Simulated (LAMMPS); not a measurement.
# CdS: geometry relaxation (part 2 of 2)

Continued. System: CdS (P6₃/mmc, 4 atoms in the cell). Method: classical potential CdTeZnSeHgS0.sw (style sw) (LAMMPS 22 Jul 2025 update 4). The structure was built on a prototype by a generator. The geometry comes from this level: r2SCAN.

Geometry of the input (Å; fractional positions):
```
3.8410  0.0000  0.0000
-1.9205  3.3264  0.0000
-0.0000  0.0000  6.4453
Cd 0.0000  -0.0000  -0.0000
Cd 0.0000  0.0000  0.5000
S  0.3333  0.6667  0.2500
S  0.6667  0.3333  0.7500
```

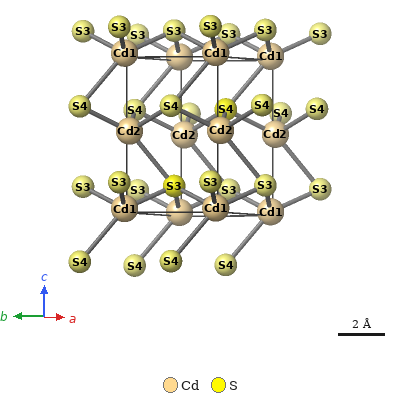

*The geometry at step 240 of the log (ball-and-stick view of the cell of the calculation, seen at an oblique angle; neighbours outside the cell are drawn fainter; atoms are numbered from 1 in the order of the input).*

**Trajectory as extended XYZ, continued**
```
4
Lattice="4.0331 0.0000 0.0000 -1.9326 3.4930 0.0000 0.0000 0.0000 6.9609" Properties=species:S:1:pos:R:3:forces:R:3 step=80 energy=-7.81803 pressure_GPa=3.40
Cd   -0.0960   -0.0833    6.7031    0.0000   0.0000   0.0000
Cd   -0.0960   -0.0833    3.2226    0.0000   0.0000   0.0000
S    -0.0392    2.2454    1.4824    0.1386  -0.0025   0.0000
S     1.9477    1.0811    4.9629   -0.1386   0.0025   0.0000
4
Lattice="4.0558 0.0000 0.0000 -1.9565 3.5134 0.0000 0.0000 0.0000 7.0146" Properties=species:S:1:pos:R:3:forces:R:3 step=90 energy=-7.84120 pressure_GPa=0.09
Cd   -0.1074   -0.0935    6.7299    0.0000   0.0000   0.0000
Cd   -0.1074   -0.0935    3.2226    0.0000   0.0000   0.0000
S    -0.0577    2.2487    1.4690    0.1035  -0.0028   0.0000
S     1.9422    1.0777    4.9763   -0.1035   0.0028   0.0000
4
Lattice="4.0573 0.0000 0.0000 -1.9950 3.5145 0.0000 0.0000 0.0000 7.0145" Properties=species:S:1:pos:R:3:forces:R:3 step=100 energy=-7.84502 pressure_GPa=0.00
Cd   -0.1081   -0.0940    6.7299    0.0000   0.0000   0.0000
Cd   -0.1081   -0.0940    3.2226    0.0000   0.0000   0.0000
S    -0.0818    2.2489    1.4690    0.0288  -0.0010   0.0000
S     1.9278    1.0776    4.9763   -0.0288   0.0010   0.0000
4
Lattice="4.0576 0.0000 0.0000 -2.0289 3.5145 0.0000 0.0000 0.0000 7.0138" Properties=species:S:1:pos:R:3:forces:R:3 step=110 energy=-7.84582 pressure_GPa=0.01
Cd   -0.1083   -0.0940    6.7295    0.0000   0.0000   0.0000
Cd   -0.1083   -0.0940    3.2226    0.0000   0.0000   0.0000
S    -0.1081    2.2490    1.4692   -0.0018  -0.0008   0.0000
S     1.9202    1.0775    4.9761    0.0018   0.0008   0.0000
4
Lattice="4.0581 0.0000 0.0000 -2.0291 3.5145 0.0000 0.0000 0.0000 7.0136" Properties=species:S:1:pos:R:3:forces:R:3 step=120 energy=-7.84582 pressure_GPa=-0.00
Cd   -0.1086   -0.0940    6.7295    0.0000   0.0000   0.0000
Cd   -0.1086   -0.0940    3.2226    0.0000   0.0000   0.0000
S    -0.1086    2.2490    1.4692    0.0000   0.0000   0.0000
S     1.9205    1.0775    4.9760    0.0000   0.0000   0.0000
4
Lattice="4.0608 0.0000 0.0000 -2.0252 3.5151 0.0000 0.0000 0.0000 7.0082" Properties=species:S:1:pos:R:3:forces:R:3 step=130 energy=-7.84597 pressure_GPa=0.03
Cd   -0.1099   -0.0944    6.7331   -0.0013   0.0000   0.0540
Cd   -0.1099   -0.0944    3.2290    0.0013   0.0000   0.0540
S    -0.1137    2.2496    1.4642    0.0587  -0.0007  -0.0540
S     1.9295    1.0769    4.9683   -0.0587   0.0007  -0.0540
4
Lattice="4.0804 0.0000 0.0000 -2.0061 3.5195 0.0000 0.0000 0.0000 6.9668" Properties=species:S:1:pos:R:3:forces:R:3 step=140 energy=-7.87440 pressure_GPa=-0.18
Cd   -0.1201   -0.0965    6.7771   -0.1444   0.0109   0.5547
Cd   -0.1192   -0.0965    3.2937    0.1443  -0.0109   0.5548
S    -0.1736    2.2550    1.4099    0.6113  -0.0100  -0.5548
S     2.0085    1.0714    4.8932   -0.6112   0.0100  -0.5548
4
Lattice="4.0668 0.0000 0.0000 -2.0445 3.5125 0.0000 0.0000 0.0000 6.9865" Properties=species:S:1:pos:R:3:forces:R:3 step=150 energy=-7.90811 pressure_GPa=-0.12
Cd   -0.1146   -0.0929    6.7926   -0.1219   0.0094   0.5961
Cd   -0.1111   -0.0932    3.2994    0.1218  -0.0094   0.5961
S    -0.1915    2.2537    1.3993    0.4902  -0.0183  -0.5961
S     1.9880    1.0727    4.8925   -0.4901   0.0183  -0.5961
4
Lattice="4.0548 0.0000 0.0000 -2.0829 3.5047 0.0000 0.0000 -0.0000 7.0029" Properties=species:S:1:pos:R:3:forces:R:3 step=160 energy=-7.94963 pressure_GPa=-0.08
Cd   -0.1104   -0.0888    6.8116   -0.0967   0.0079   0.6669
Cd   -0.1033   -0.0894    3.3102    0.0966  -0.0079   0.6669
S    -0.2078    2.2520    1.3844    0.3593  -0.0225  -0.6669
S     1.9659    1.0744    4.8858   -0.3592   0.0225  -0.6669
4
Lattice="4.0333 0.0000 0.0000 -2.0926 3.4885 0.0000 0.0001 -0.0000 6.9986" Properties=species:S:1:pos:R:3:forces:R:3 step=170 energy=-8.16229 pressure_GPa=-0.12
Cd   -0.1056   -0.0802    6.8703   -0.0748   0.0072   0.9291
Cd   -0.0865   -0.0818    3.3710    0.0747  -0.0072   0.9291
S    -0.1911    2.2477    1.3247    0.1793  -0.0160  -0.9291
S     1.9395    1.0787    4.8239   -0.1792   0.0160  -0.9291
4
Lattice="4.0146 0.0000 0.0000 -2.0542 3.4750 0.0000 0.0001 -0.0000 6.9644" Properties=species:S:1:pos:R:3:forces:R:3 step=180 energy=-8.41116 pressure_GPa=-0.12
Cd   -0.1016   -0.0730    6.9165   -0.0846   0.0078   0.9019
Cd   -0.0718   -0.0756    3.4343    0.0845  -0.0078   0.9019
S    -0.1515    2.2446    1.2699    0.1307  -0.0098  -0.9019
S     1.9383    1.0818    4.7521   -0.1307   0.0098  -0.9019
4
Lattice="4.0086 0.0000 0.0000 -2.0203 3.4718 0.0000 0.0001 -0.0000 6.9037" Properties=species:S:1:pos:R:3:forces:R:3 step=190 energy=-8.59374 pressure_GPa=-0.06
Cd   -0.1048   -0.0708    6.9418   -0.0784   0.0070   0.5940
Cd   -0.0625   -0.0746    3.4900    0.0784  -0.0070   0.5940
S    -0.1198    2.2435    1.2294    0.0775  -0.0036  -0.5940
S     1.9406    1.0829    4.6812   -0.0775   0.0036  -0.5939
4
Lattice="4.0184 0.0000 0.0000 -2.0031 3.4814 0.0000 0.0001 -0.0000 6.8393" Properties=species:S:1:pos:R:3:forces:R:3 step=200 energy=-8.66416 pressure_GPa=-0.02
Cd   -0.1155   -0.0751    6.9447   -0.0556   0.0061   0.2916
Cd   -0.0616   -0.0800    3.5250    0.0557  -0.0061   0.2916
S    -0.1056    2.2450    1.2104    0.0247   0.0006  -0.2916
S     1.9436    1.0814    4.6300   -0.0247  -0.0006  -0.2916
4
Lattice="4.0327 0.0000 0.0000 -1.9980 3.4947 0.0000 0.0002 -0.0000 6.7807" Properties=species:S:1:pos:R:3:forces:R:3 step=210 energy=-8.68412 pressure_GPa=0.11
Cd   -0.1288   -0.0808    6.9377   -0.0322   0.0061   0.0834
Cd   -0.0625   -0.0874    3.5474    0.0322  -0.0062   0.0834
S    -0.1042    2.2475    1.2027   -0.0151   0.0032  -0.0834
S     1.9473    1.0789    4.5931    0.0151  -0.0032  -0.0834
4
Lattice="4.0402 0.0000 0.0000 -1.9854 3.5057 0.0000 0.0003 -0.0001 6.7623" Properties=species:S:1:pos:R:3:forces:R:3 step=220 energy=-8.68914 pressure_GPa=-0.15
Cd   -0.1602   -0.0797    6.9377   -0.0612   0.0174  -0.0096
Cd   -0.0385   -0.0997    3.5565    0.0613  -0.0174  -0.0096
S    -0.1155    2.2533    1.1981   -0.0258   0.0095   0.0096
S     1.9713    1.0731    4.5793    0.0257  -0.0095   0.0096
4
Lattice="4.0321 0.0000 0.0000 -1.9622 3.5060 0.0000 0.0006 -0.0002 6.7725" Properties=species:S:1:pos:R:3:forces:R:3 step=230 energy=-8.69616 pressure_GPa=-0.12
Cd   -0.1863   -0.0692    6.9415   -0.0948   0.0367  -0.0077
Cd   -0.0038   -0.1108    3.5553    0.0949  -0.0368  -0.0077
S    -0.1171    2.2595    1.1969   -0.0542   0.0215   0.0076
S     1.9964    1.0668    4.5832    0.0540  -0.0215   0.0077
4
Lattice="4.0230 0.0000 0.0000 -1.9347 3.5077 0.0000 0.0011 -0.0004 6.7798" Properties=species:S:1:pos:R:3:forces:R:3 step=240 energy=-8.71075 pressure_GPa=0.01
Cd   -0.2179   -0.0545    6.9440   -0.1455   0.0656  -0.0056
Cd    0.0380   -0.1275    3.5541    0.1461  -0.0658  -0.0055
S    -0.1202    2.2690    1.1962   -0.0925   0.0393   0.0055
S     2.0273    1.0572    4.5862    0.0919  -0.0391   0.0056
4
Lattice="4.0164 0.0000 0.0000 -1.9058 3.5101 0.0000 0.0021 -0.0007 6.7949" Properties=species:S:1:pos:R:3:forces:R:3 step=250 energy=-8.73208 pressure_GPa=-0.08
Cd   -0.2482   -0.0401    6.9510   -0.2081   0.0929  -0.0062
Cd    0.0766   -0.1449    3.5536    0.2095  -0.0933  -0.0058
S    -0.1218    2.2790    1.1929   -0.1374   0.0586   0.0057
S     2.0586    1.0469    4.5905    0.1361  -0.0582   0.0063
4
Lattice="4.0117 0.0000 0.0000 -1.8763 3.5109 0.0000 0.0038 -0.0011 6.8080" Properties=species:S:1:pos:R:3:forces:R:3 step=260 energy=-8.76200 pressure_GPa=-0.03
Cd   -0.2787   -0.0254    6.9578   -0.2803   0.1162   0.0024
Cd    0.1149   -0.1610    3.5539    0.2835  -0.1169   0.0034
S    -0.1240    2.2891    1.1893   -0.1930   0.0789  -0.0038
S     2.0916    1.0366    4.5935    0.1898  -0.0782  -0.0020
4
Lattice="4.0147 0.0000 0.0000 -1.8390 3.5115 0.0000 0.0078 -0.0016 6.8295" Properties=species:S:1:pos:R:3:forces:R:3 step=270 energy=-8.81480 pressure_GPa=-0.02
Cd   -0.3203   -0.0090    6.9712   -0.3893   0.1331   0.0278
Cd    0.1604   -0.1790    3.5568    0.3971  -0.1349   0.0306
S    -0.1303    2.3016    1.1809   -0.2918   0.1067  -0.0317
S     2.1380    1.0238    4.5963    0.2839  -0.1049  -0.0267
4
Lattice="4.0264 0.0000 0.0000 -1.8006 3.5123 0.0000 0.0140 -0.0034 6.8524" Properties=species:S:1:pos:R:3:forces:R:3 step=280 energy=-8.90440 pressure_GPa=0.03
Cd   -0.3731    0.0060    6.9888   -0.5021   0.1644   0.0536
Cd    0.2125   -0.1981    3.5633    0.5101  -0.1717   0.0543
S    -0.1470    2.3166    1.1686   -0.4080   0.1576  -0.0561
S     2.1976    1.0076    4.5961    0.4000  -0.1502  -0.0518
4
Lattice="4.0281 0.0000 0.0000 -1.7736 3.5353 0.0000 0.0213 -0.0151 6.8842" Properties=species:S:1:pos:R:3:forces:R:3 step=290 energy=-9.12355 pressure_GPa=0.06
Cd    3.5494    0.0391    0.1329   -0.5412   0.3492   0.0897
Cd   -1.4655    3.2753    3.5761    0.5520  -0.3657   0.0954
S    -0.2088    2.3577    1.1475   -0.5454   0.3301  -0.0979
S     2.2916    0.9581    4.5920    0.5346  -0.3136  -0.0872
4
Lattice="4.0345 0.0000 0.0000 -1.7896 3.5657 0.0000 0.0304 -0.0248 6.8912" Properties=species:S:1:pos:R:3:forces:R:3 step=300 energy=-9.54427 pressure_GPa=0.01
Cd    3.4388    0.1090    0.1491   -0.5695   0.4330   0.0857
Cd   -1.3638    3.1985    3.5952    0.5702  -0.4327   0.0837
S    -0.3420    2.4442    1.1263   -0.6460   0.4596  -0.0826
S     2.4155    0.8641    4.5742    0.6452  -0.4600  -0.0868
4
Lattice="4.0506 0.0000 0.0000 -1.8280 3.5727 0.0000 0.0303 -0.0240 6.8717" Properties=species:S:1:pos:R:3:forces:R:3 step=310 energy=-9.94520 pressure_GPa=0.01
Cd    3.3471    0.1788    0.1728   -0.5546   0.4268   0.0910
Cd   -1.3110    3.1295    3.6092    0.5477  -0.4217   0.0934
S    -0.4862    2.5254    1.1176   -0.6802   0.4780  -0.0902
S     2.5217    0.7831    4.5551    0.6871  -0.4831  -0.0942
4
Lattice="4.0640 0.0000 0.0000 -1.8664 3.5752 0.0000 0.0265 -0.0211 6.8534" Properties=species:S:1:pos:R:3:forces:R:3 step=320 energy=-10.21295 pressure_GPa=0.01
Cd    3.2866    0.2257    0.1910   -0.5302   0.4080   0.0851
Cd   -1.2922    3.0851    3.6185    0.5211  -0.4015   0.0866
S    -0.5964    2.5804    1.1132   -0.6707   0.4645  -0.0838
S     2.5910    0.7300    4.5411    0.6798  -0.4710  -0.0879
4
Lattice="4.0766 0.0000 0.0000 -1.9048 3.5760 0.0000 0.0212 -0.0173 6.8352" Properties=species:S:1:pos:R:3:forces:R:3 step=330 energy=-10.42893 pressure_GPa=0.00
Cd    3.2353    0.2654    0.2071   -0.4969   0.3798   0.0749
Cd   -1.2834    3.0484    3.6256    0.4879  -0.3735   0.0733
S    -0.6961    2.6267    1.1109   -0.6349   0.4344  -0.0723
S     2.6485    0.6864    4.5293    0.6439  -0.4407  -0.0759
4
Lattice="4.0888 0.0000 0.0000 -1.9432 3.5758 0.0000 0.0151 -0.0129 6.8148" Properties=species:S:1:pos:R:3:forces:R:3 step=340 energy=-10.61417 pressure_GPa=-0.00
Cd    3.1868    0.3024    0.2232   -0.4500   0.3406   0.0622
Cd   -1.2779    3.0147    3.6311    0.4424  -0.3353   0.0590
S    -0.7923    2.6696    1.1105   -0.5742   0.3887  -0.0593
S     2.7018    0.6469    4.5183    0.5817  -0.3941  -0.0619
4
Lattice="4.1009 0.0000 0.0000 -1.9816 3.5753 0.0000 0.0088 -0.0083 6.7911" Properties=species:S:1:pos:R:3:forces:R:3 step=350 energy=-10.77630 pressure_GPa=-0.00
Cd    3.1373    0.3396    0.2399   -0.3846   0.2875   0.0458
Cd   -1.2715    2.9809    3.6357    0.3795  -0.2838   0.0439
S    -0.8892    2.7120    1.1118   -0.4839   0.3251  -0.0442
S     2.7555    0.6079    4.5075    0.4889  -0.3288  -0.0456
4
Lattice="4.1129 0.0000 0.0000 -2.0200 3.5744 0.0000 0.0035 -0.0039 6.7658" Properties=species:S:1:pos:R:3:forces:R:3 step=360 energy=-10.91754 pressure_GPa=-0.00
Cd    3.0816    0.3806    0.2568   -0.2912   0.2136   0.0256
Cd   -1.2581    2.9431    3.6398    0.2891  -0.2119   0.0252
S    -0.9921    2.7578    1.1141   -0.3523   0.2360  -0.0252
S     2.8158    0.5655    4.4970    0.3544  -0.2378  -0.0256
4
Lattice="4.1246 0.0000 0.0000 -2.0584 3.5733 0.0000 0.0001 -0.0002 6.7406" Properties=species:S:1:pos:R:3:forces:R:3 step=370 energy=-11.03806 pressure_GPa=-0.00
Cd    2.9945    0.4427    0.2730   -0.1061   0.0745   0.0025
Cd   -1.2118    2.8836    3.6433    0.1060  -0.0744   0.0024
S    -1.1260    2.8243    1.1168   -0.1128   0.0768  -0.0024
S     2.9087    0.5019    4.4871    0.1128  -0.0769  -0.0025
4
Lattice="4.1260 0.0000 0.0000 -2.0630 3.5732 0.0000 -0.0000 0.0000 6.7377" Properties=species:S:1:pos:R:3:forces:R:3 step=380 energy=-11.05201 pressure_GPa=0.00
Cd    2.9520    0.4722    0.2749    0.0001   0.0000   0.0000
Cd   -1.1740    2.8543    3.6437   -0.0001   0.0000   0.0000
S    -1.1740    2.8543    1.1171   -0.0001   0.0000   0.0000
S     2.9520    0.4722    4.4859    0.0001   0.0000   0.0000
4
Lattice="4.1260 0.0000 0.0000 -2.0630 3.5732 0.0000 0.0000 0.0000 6.7377" Properties=species:S:1:pos:R:3:forces:R:3 step=390 energy=-11.05201 pressure_GPa=0.00
Cd    2.9520    0.4722    0.2749    0.0000   0.0000   0.0000
Cd   -1.1740    2.8543    3.6437    0.0000   0.0000   0.0000
S    -1.1740    2.8543    1.1171    0.0000   0.0000   0.0000
S     2.9520    0.4722    4.4859    0.0000   0.0000   0.0000
```

The LAMMPS run behind this (4 atoms in its input) took 0.14 s of wall time on one thread of Arm Neoverse V1. Command: `lmp -in in.lmp -log none -nocite`. The host was shared, so the time is rough.
